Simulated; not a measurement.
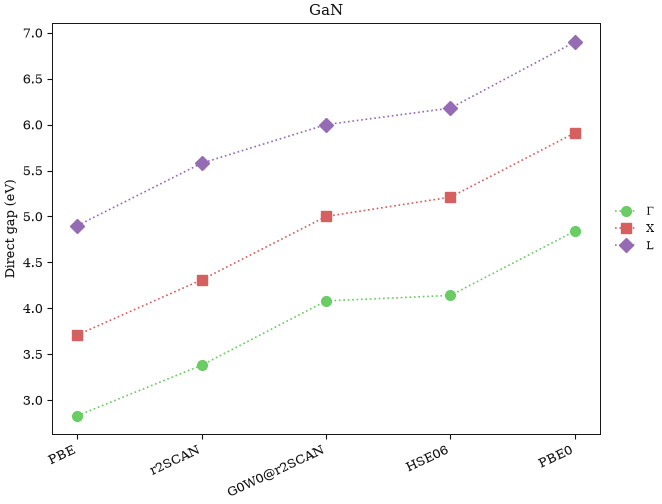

Direct gap at each named k point, by several methods on one cell of rocksalt GaN, space group Fm-3m, 2 atoms in the primitive cell, relaxed with r2SCAN; cubic a = 4.217 Å. All runs are without spin-orbit coupling and carry no moments. The cell is at 8 GPa in PBE. The smallest gap is indirect or lies off these points.

| method | program | Γ (eV) | X (eV) | L (eV) |
| --- | --- | --- | --- | --- |
| PBE | unnamed code | 2.83 | 3.71 | 4.90 |
| r2SCAN | unnamed code | 3.38 | 4.31 | 5.58 |
| G0W0@r2SCAN | unnamed code | 4.08 | 5.00 | 6.00 |
| HSE06 | unnamed code | 4.14 | 5.21 | 6.18 |
| PBE0 | unnamed code | 4.84 | 5.91 | 6.90 |

What does G0W0@HSE06 give? It was run as: HSE06, built-in PAW set, 6×6×6 k mesh, 420 eV cutoff, fixed occupations, G0W0 with empty bands 102, screening cutoff 180 eV and frequency treatment contour deformation.

Answer. It starts from HSE06, whose row gives 4.14 eV at Γ. G0W0@HSE06 gives 4.39 eV at Γ, 5.40 eV at X and 6.29 eV at L, which is +0.25 eV from HSE06 at Γ.

How do the methods rank at Γ?

Answer. From low to high: PBE 2.83, r2SCAN 3.38, G0W0@r2SCAN 4.08, HSE06 4.14, G0W0@HSE06 4.39, PBE0 4.84 eV. Too close to rank are G0W0@r2SCAN against HSE06 (different meshes and cutoffs).

Settings. PBE: built-in PAW set, 10×10×10 k mesh, 420 eV cutoff, Fermi-Dirac smearing of 0.02 eV. r2SCAN: built-in PAW set, 10×10×10 k mesh, 500 eV cutoff, fixed occupations. G0W0@r2SCAN: r2SCAN, built-in PAW set, 6×6×6 k mesh, 500 eV cutoff, fixed occupations, G0W0 with empty bands 102, screening cutoff 180 eV and frequency treatment contour deformation. HSE06: built-in PAW set, 8×8×8 k mesh, 420 eV cutoff, fixed occupations. PBE0: built-in PAW set, 8×8×8 k mesh, 420 eV cutoff, fixed occupations.

These are six of the 12 methods that were run on this cell. The usual form of GaN is wurtzite. r2SCAN, G0W0@r2SCAN, HSE06, G0W0@HSE06 and PBE0: the PAW data sets were made with another functional. LDA, GGA and most meta-GGA functionals understate gaps. G0W0@r2SCAN and G0W0@HSE06: the filled d shell of Ga makes GW gaps converge slowly, so they lie under their value at the basis limit. HSE06 and PBE0: the k mesh is thin for exact exchange. G0W0@r2SCAN: the k mesh is coarse, so the values aren't converged. G0W0@HSE06: the k mesh is coarse, so the values aren't converged, least of all with exact exchange. Over all k points computed the smallest gap is 0.63 eV in PBE, 1.16 eV in r2SCAN, 1.70 eV in G0W0@r2SCAN, 1.90 eV in HSE06, 2.05 eV in G0W0@HSE06 and 2.61 eV in PBE0. The GW values are at finite bands, cutoffs and mesh, short of the basis limit.

Run times: 6 timed runs behind this (inputs of 2 atoms) took 1.1 to 87 s of wall time each (median 67 s), on 2 threads of AMD EPYC 7R13 (Zen 3), where recorded, plus one NVIDIA H100 GPU for 2 of the runs. Among them: PBE single point, 1.1 s on 2 threads; r2SCAN single point, 2.7 s on 2 threads; PBE0 single point, 83 s on 2 threads; HSE06 single point, 87 s on 2 threads. Launch command of the longest: `dft run input.yaml --threads 2 --pin off --max-ram 2211MiB --backend cpu --events-out ev --progress --plain --runs-dir out`. Each time covers all that its run computed. Some hosts were shared with other jobs. The program was a development build.
